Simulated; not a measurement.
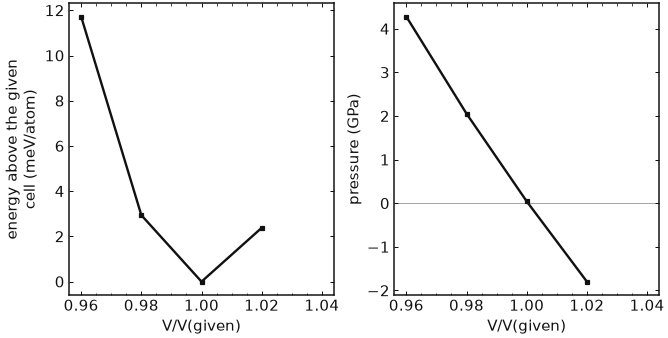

The picture above shows the energy above the given cell and pressure against V/V(given) for ThGe₂, space group P6/mmm (No. 191) (cell built by us, not taken from a database).

Cell as given: a = 4.376 Å, b = 4.376 Å, c = 3.999 Å, α = 90.00°, β = 90.00°, γ = 120.00°; 3 atoms.

Method: plane-wave density functional theory, PAW datasets, Gaussian smearing 0.05 eV: equation of state, the given cell scaled in volume with shape and atoms relaxed at each volume; third-order Birch-Murnaghan fit. Level: PBEsol, no spin polarisation.

- PAW set: soft_2
- wave cutoff: 420 eV
- k mesh: 8×8×8

V(given) is 22.11 Å³/atom.

The point at V/V(given) 1.04 is left out of the plot. What does the calculation give there?

| V/V(given) | energy above the given cell (meV/atom) | pressure (GPa) |
| --- | --- | --- |
| 1.04 | 9.62 | −3.462 |

Time and hardware: 5 of the runs behind this (inputs of 3 atoms) took 4.9 to 10 s of wall time each (median 5.3 s), on 4 threads of Arm Neoverse N1. The hosts were shared, and the program was a development build.
